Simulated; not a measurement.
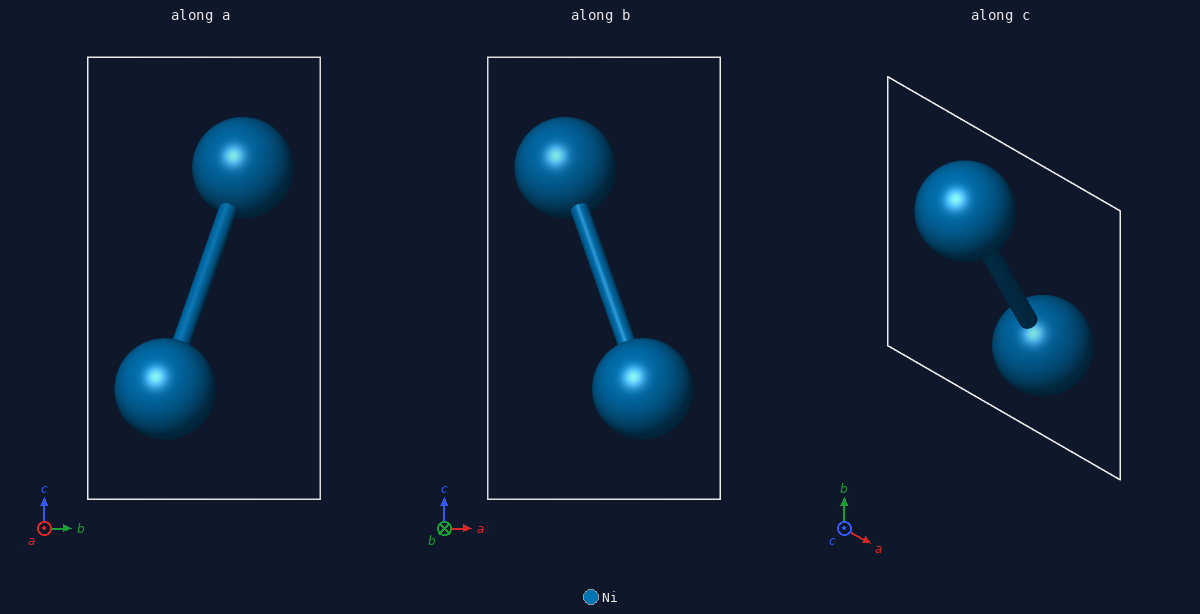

The crystal in a ball-and-stick representation, seen along the a axis, along the b axis and along the c axis. The frame is the conventional unit cell; atoms at its boundary are shown with their periodic copies.

Lattice parameters: a = 2.4447 Å, b = 2.4447 Å, c = 4.0210 Å, α = 90.000°, β = 90.000°, γ = 120.000°.

Reconstruct the structure as a CIF with its space group and independent sites.

```cif
data_structure
_symmetry_space_group_name_H-M 'P 63/m m c'
_symmetry_Int_Tables_number 194
_cell_length_a 2.4447
_cell_length_b 2.4447
_cell_length_c 4.0210
_cell_angle_alpha 90.000
_cell_angle_beta 90.000
_cell_angle_gamma 120.000
_cell_volume 20.81
loop_
_atom_site_label
_atom_site_type_symbol
_atom_site_symmetry_multiplicity
_atom_site_Wyckoff_symbol
_atom_site_fract_x
_atom_site_fract_y
_atom_site_fract_z
_atom_site_occupancy
Ni1 Ni 2 d 0.3333 0.6667 0.7500 1
```

The cell started as a structure type filled with this element by a generator (whether the element takes this form wasn't checked). The geometry was optimised with the program, DFT PBEsol, scalar-relativistic, plane waves, PAW.

The PBEsol cell relaxation behind this (2 atoms in its input) needed 58 s on 2 threads of AMD EPYC (Zen 3), with a peak memory of 0.49 GiB. The command was `dft run input.yaml --threads 2 --pin off --max-ram 5120MiB --backend cpu --events-out ev --progress --plain --runs-dir out`. The host was shared, and the program was a development build.
